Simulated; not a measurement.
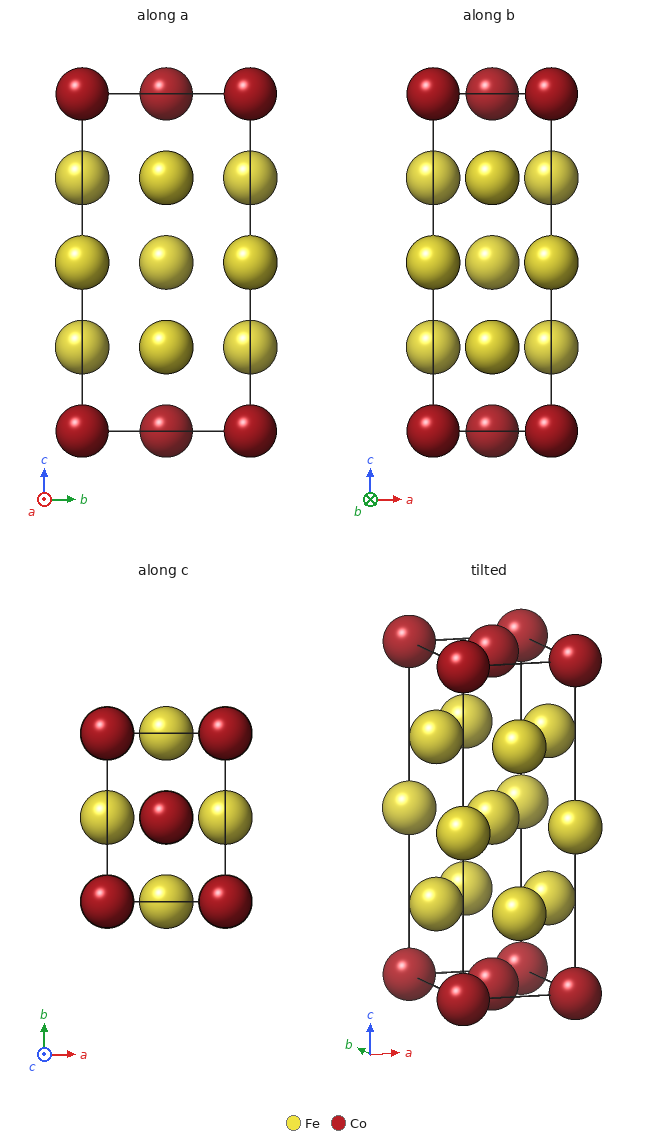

Drawn in the spheres-only manner and seen along the a axis, along the b axis, along the c axis and slightly off an axis. Atoms at the boundary of the conventional unit cell (the box) are drawn once for each face, edge or corner they touch.

Lattice parameters: a = 2.7460 Å, b = 3.9054 Å, c = 7.8278 Å, α = 90.000°, β = 90.000°, γ = 90.000°.

Express the structure as a CIF with its space group and independent sites, with free fractional coordinates to two decimals.

```cif
data_structure
_symmetry_space_group_name_H-M 'C m m m'
_symmetry_Int_Tables_number 65
_cell_length_a 2.7460
_cell_length_b 3.9054
_cell_length_c 7.8278
_cell_angle_alpha 90.000
_cell_angle_beta 90.000
_cell_angle_gamma 90.000
_cell_volume 83.95
loop_
_atom_site_label
_atom_site_type_symbol
_atom_site_symmetry_multiplicity
_atom_site_Wyckoff_symbol
_atom_site_fract_x
_atom_site_fract_y
_atom_site_fract_z
_atom_site_occupancy
Fe1 Fe 4 l 0.50 0.00 0.75 1
Fe2 Fe 2 d 0.00 0.00 0.50 1
Co1 Co 2 a 0.00 0.00 0.00 1
```

The model was built from a structure type filled with these elements by a generator (whether the compound takes this form wasn't checked). It was relaxed at fixed volume with DFT PBE, scalar-relativistic, plane waves, PAW.

At this level of theory the cell isn't at rest (compressed, at 21 GPa), so its distances can differ from those at equilibrium, the more so the softer the solid.

Timing: the PBE fixed-volume relaxation behind this (4 atoms in its input) took 70 s (wall time) on 4 threads of Intel Xeon 6975P-C (Granite Rapids), with a peak memory of 1.6 GiB. Launch command: `dft run input.yaml --threads 4 --pin off --max-ram 8192MiB --backend cpu --events-out ev --progress --plain --runs-dir out`. The host was shared with other jobs. The program was a development build.
